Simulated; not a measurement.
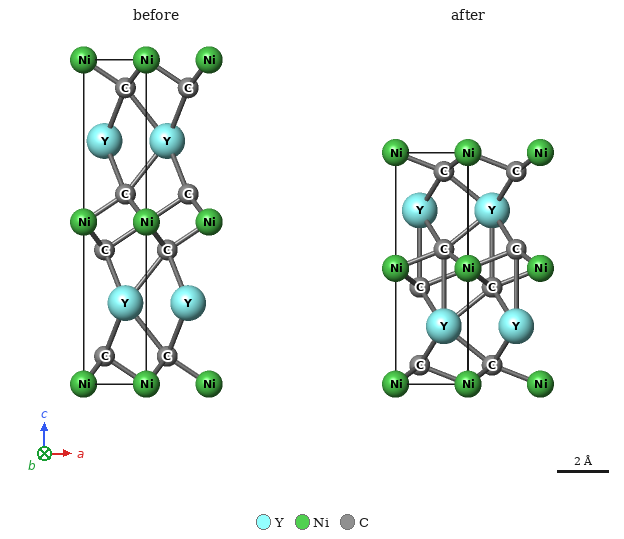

The structure of solid YNiC2 (built on the MAX phase (211) type) (coarse preliminary run) before (left) and after (right) a relaxation, at one scale.

Style: ball-and-stick. Shown: the cell of the calculation, repeated 2 × 1 × 1 with one cell outlined, along the b axis.

Case: MAX phase (211) type (P6_3/mmc, No. 194).

Theory: DFT PBE, scalar-relativistic, plane waves, PAW.

Input file:
```yaml
crystal:
  lattice:
    - [2.8936568793, 0.0, 0.0]
    - [-1.4468284396, 2.5059803673, 0.0]
    - [0.0, 0.0, 12.9506321869]
  atoms:
    - { symbol: "Y", position: [0.3333333333, 0.6666666667, 0.75] }
    - { symbol: "Y", position: [0.6666666667, 0.3333333333, 0.25] }
    - { symbol: Ni, position: [0.0, 0.0, 0.5] }
    - { symbol: Ni, position: [0.0, 0.0, 0.0] }
    - { symbol: C, position: [0.3333333333, 0.6666666667, 0.414] }
    - { symbol: C, position: [0.6666666667, 0.3333333333, 0.914] }
    - { symbol: C, position: [0.6666666667, 0.3333333333, 0.586] }
    - { symbol: C, position: [0.3333333333, 0.6666666667, 0.086] }
basis:
  ecutwfc: 420
kpoints:
  mp_grid: { grid: [6, 6, 2] }
hamiltonian:
  xc: pbe
scf:
  occupations: { method: gaussian, width: 0.1 }
  lower_state_search: "off"
output:
  forces: true
  stress: true
  eigenvalues: true
relax:
  adjacent_minimum: "off"
  f_tol: 0.04
  max_steps: 70
  cell: { stress_tol: 0.4 }
```

Run as
```bash
dft run input.yaml --threads 1 --pin off --max-ram 2560MiB --backend cpu --events-out ev --progress --plain --runs-dir out
```

Q: What changed between the two?

A: The largest moves relative to the cell, 0.039 Å, are those of C5, C6, C7 and C8. C8 goes along −c. Ni and Y stay in place. The volume changes by −4.9 %, with a = b 2.894 → 3.339 Å (+15.4 %), c 12.951 → 9.251 Å (−28.6 %). Some distances before and after: Y1–C5 4.351 → 3.069 Å, Y1–Ni3 3.643 → 3.011 Å, Y1–Y1 2.894 → 3.339 Å, Y1–C6 2.702 → 2.478 Å. New near contacts form, among them: Y1–C5 (4.35 → 3.07 Å), Y1–C8 (4.35 → 3.07 Å), Y2–C6 (4.35 → 3.07 Å), Y2–C7 (4.35 → 3.07 Å). Among the angles between lasting bonds that change: C6–Y1–C7 103.6° → 77.8°, Y1–C6–Y1 64.7° → 84.7°, C6–Y1–C6 64.7° → 84.7°. The space group stays P6_3/mmc (No. 194). Over 9 accepted moves (11 points after the start) the energy falls by 818 meV per atom. Largest force component: 0.9 eV/Å at the start, 0.0036 eV/Å at the end. Pressure: 2.36 GPa at the start and 0.03 GPa at the end. The SCF was repeated twice at an unchanged geometry on a basis and grid sized afresh for the cell, which shifted the energy by 19.2 meV per atom at most.

Limits of the set-up: an element that often carries a moment was run without spin polarisation.

The PBE cell relaxation behind this (8 atoms in its input) needed 60 s (wall time) on one thread of Arm Neoverse V1, with a peak memory of 0.4 GiB. The host was shared, and the program was a development build.
